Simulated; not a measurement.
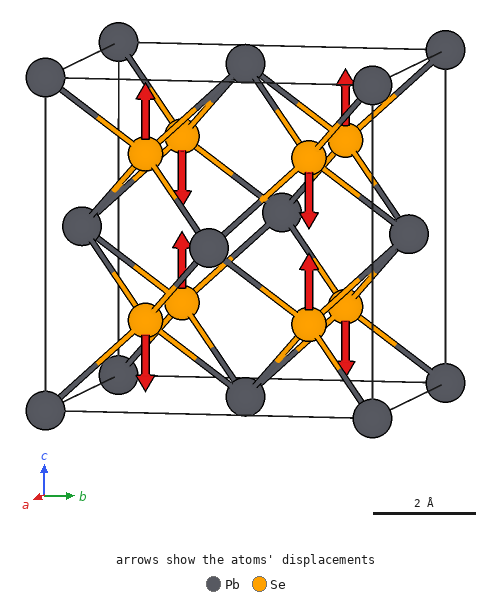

The lowest optical mode of crystalline PbSe2 (a generated structure) at a fixed volume, space group Fm-3m (No. 225), at the zone centre. The red arrows give the relative displacements of the atoms. A ball-and-stick model of the conventional cell (4 times the calculation's cell), seen slightly off an axis. Lengths and directions refer to the drawn axes.

These are results of an electronic-structure code, DFT LDA, scalar-relativistic, plane waves, PAW, not measurements.

The input:
```yaml
crystal:
  lattice:
    - [0.0, 3.2986, 3.2986]
    - [3.2986, 0.0, 3.2986]
    - [3.2986, 3.2986, 0.0]
  atoms:
    - { symbol: Pb, position: [0.0, 0.0, 0.0] }
    - { symbol: Se, position: [0.25, 0.25, 0.25] }
    - { symbol: Se, position: [0.75, 0.75, 0.75] }
basis:
  ecutwfc: 420
kpoints:
  mp_grid: { grid: [12, 12, 12] }
hamiltonian:
  xc: lda
scf:
  occupations: { method: fermi_dirac, width: 0.15 }
output:
  eigenvalues: true
phonons:
  method: dfpt
  eigenvectors: true
```

Launched with:
```bash
dft run input.yaml --threads 1 --pin off --max-ram 1228MiB --backend cpu --events-out ev --progress --plain --runs-dir out
```

The frequencies depend somewhat on the k-mesh and the smearing.

Is this crystal at a minimum with respect to the drawn distortion?

Answer. Yes: this softest mode has a real frequency, and so have all others here. That speaks for this wave vector alone: the rest of the zone isn't judged here. This is the T₂g mode (triply degenerate; one member of the set is drawn) at 121 cm⁻¹, the lowest optical level, Raman-active by symmetry. The Pb atoms stay at rest; atoms of one kind move against one another, with no net shift of their sublattice.

Time and hardware: the LDA phonon run behind this needed 98 s (wall time) on one thread of Intel Xeon 6975P-C (Granite Rapids), with a peak memory of 1 GiB. The host was shared, so the time is rough. The program was a development build.
